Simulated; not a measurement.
System: Ti₂Co.

How it was computed, with an electronic-structure code: a formula put on the sites of a structure type, uncorrected energy per atom over the elements' standard states (H N O F Cl as gases), plane-wave PAW DFT, cell and atoms relaxed at 0 K and 0 GPa, spin start parallel or as listed, metals to 4 meV/atom. Level: PBE, no spin polarisation.

- wave cutoff: 420 eV

The names give the starting types; a cell can relax into another structure.

Predict the formation energy of each starting structure type. The cases: rutile type; ThCu2 type; Cu2Sb type.

The lowest is Cu2Sb type, at −0.169 eV/atom; the next, ThCu2 type, is 0.269 eV/atom higher.

```
starting structure type  formation energy (eV/atom)  volume per atom (Å³)  final space group number
            rutile type                       0.168                 17.05                       136
             ThCu2 type                       0.100                 13.92                       191
             Cu2Sb type                      -0.169                 15.46                       129
```

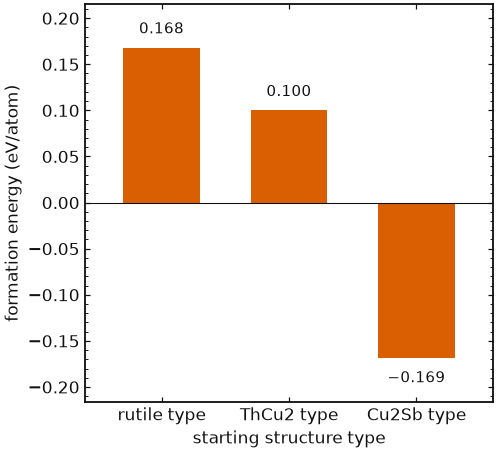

Caveats: no spin polarisation, a magnetic state may lie lower.

Time and hardware: 3 timed runs behind this (PBE cell relaxation; inputs of 3 to 6 atoms) needed 47 s to 3.4 min of wall time each, on one thread of Arm Neoverse V1 or Arm Neoverse V2. The hosts were shared with other jobs. The program was a development build.
